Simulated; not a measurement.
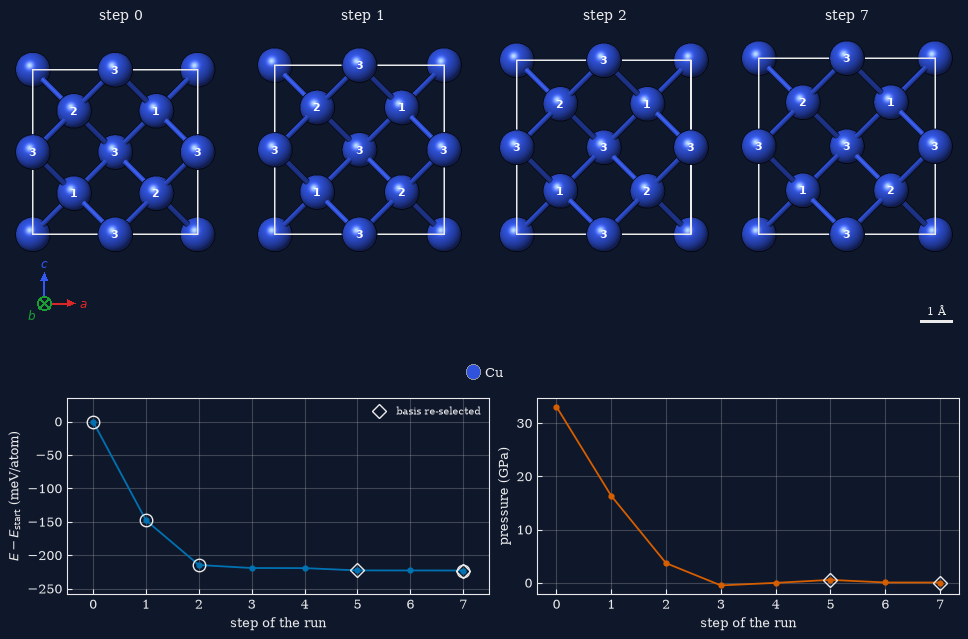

Frames of a relaxation of crystalline Cu (a generated structure, set up in Fm-3m) (coarse preliminary run), marked on the history of the run. A ball-and-stick model of the conventional cell (4 times the calculation's cell), seen along the b axis. Lengths and directions refer to the drawn axes.

All numbers below come from DFT PBE, scalar-relativistic, plane waves, PAW. Settings: plane-wave cutoff 420 eV; k-point mesh 6 × 6 × 6; occupations gaussian; smearing width 0.1 eV; no spin polarisation; cell and atoms relaxed; force threshold 0.04 eV/Å; at most 70 steps.

> What happens along the run?

The energy falls by 223 meV per atom in 5 accepted moves (7 points after the start). All forces vanish by symmetry, so only the cell relaxes. The pressure goes from 33.10 to 0.06 GPa. At 2 points the geometry stayed and the basis and grid were re-selected for the new cell (energy shift of 3.4 meV per atom at most each time). No atom moves by more than 0.005 Å relative to the cell. The drawn cell changes as follows: a = b = c 5.203 → 5.565 Å (+7.0 %); the volume changes by +22.4 %. Among the contacts that change: Cu1–Cu2 2.602 → 2.783 Å, Cu1–Cu3 2.253 → 2.410 Å. The space group stays Fm-3m (No. 225). The run took 11 s on 1 thread of Arm Neoverse V2, on a shared host, peak memory 0.3 GiB. Energy changes below include the shifts from bases selected anew. From step 0 to 1: volume +8.4 %, energy −148 meV per atom. From step 1 to 2: volume +8.9 %, energy −66.8 meV per atom. From step 2 to 7: volume +3.7 %, energy −8.2 meV per atom.

| step | E − E(0), meV/atom | pressure, GPa | volume, Å³/atom | note |
| --- | --- | --- | --- | --- |
| 0 | 0.00 | 33.10 | 11.740 |  |
| 1 | -147.69 | 16.34 | 12.725 |  |
| 2 | -214.52 | 3.70 | 13.857 |  |
| 3 | -219.03 | -0.48 | 14.355 |  |
| 4 | -219.16 | 0.00 | 14.295 |  |
| 5 | -222.59 | 0.56 | 14.295 | same geometry, new basis |
| 6 | -222.69 | 0.07 | 14.366 |  |
| 7 | -222.74 | 0.06 | 14.366 | same geometry, new basis |
